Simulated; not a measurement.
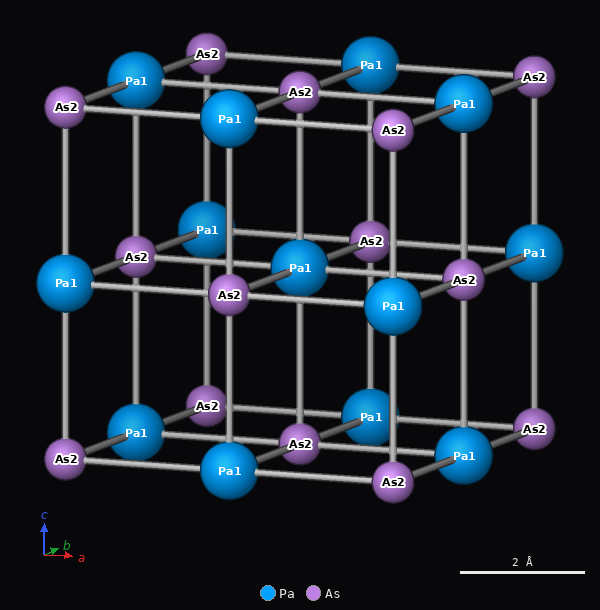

This is solid PaAs (built on the rocksalt type). The picture is a ball-and-stick view of the conventional cell (4 times the calculation's cell), seen slightly off an axis. Lengths and directions refer to the drawn axes.

Computed with DFT PBE, scalar-relativistic, plane waves, PAW. (plane-wave cutoff 420 eV; k-point mesh 10 × 10 × 10; occupations gaussian; smearing width 0.05 eV; collinear spin)

Change: All lengths are scaled by −1.4 % (volume −4.0 %), the atoms keeping their fractional coordinates. No relaxation follows.

The input:
```yaml
crystal:
  lattice:
    - [0.0, 2.8554552564, 2.8554552564]
    - [2.8554552564, 0.0, 2.8554552564]
    - [2.8554552564, 2.8554552564, 0.0]
  atoms:
    - { symbol: Pa, position: [0.5, 0.5, 0.5], spin: 0.05 }
    - { symbol: As, position: [0.0, 0.0, 0.0] }
basis:
  ecutwfc: 420
  ecutrho_ratio: 4
kpoints:
  mp_grid: { grid: [10, 10, 10] }
hamiltonian:
  xc: pbe
scf:
  occupations: { method: gaussian, width: 0.05 }
output:
  forces: true
  stress: true
  eigenvalues: true
  populations: true
magnetization:
  spin_polarized: true
```

Launched with:
```bash
dft run input.yaml --threads 2 --pin off --max-ram 3072MiB --backend cpu --events-out ev --progress --plain --runs-dir out
```

### What is the effect?

Energy change: +15.1 meV per atom. Pressure: −0.1 GPa before, 5.2 GPa after. All forces vanish by symmetry. It is metallic before and after. Among the bonded contacts that change: As–Pa 2.895 → 2.855 Å. The space group stays Fm-3m (No. 225).

Drawn alike, the variant:

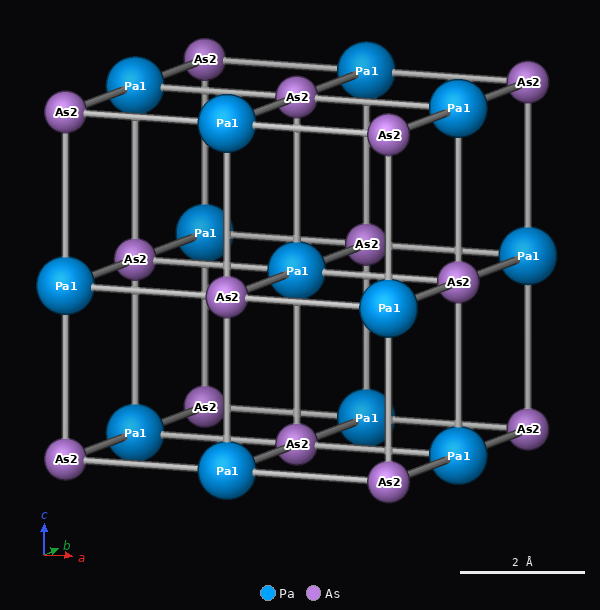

Cost: of two timed runs behind this (PBE single point; inputs of 2 atoms), the shorter needed 3.1 s of wall time and the longer 5.6 s, on 2 threads of Arm Neoverse V1. The hosts were shared, so the times are rough. The program was a development build.
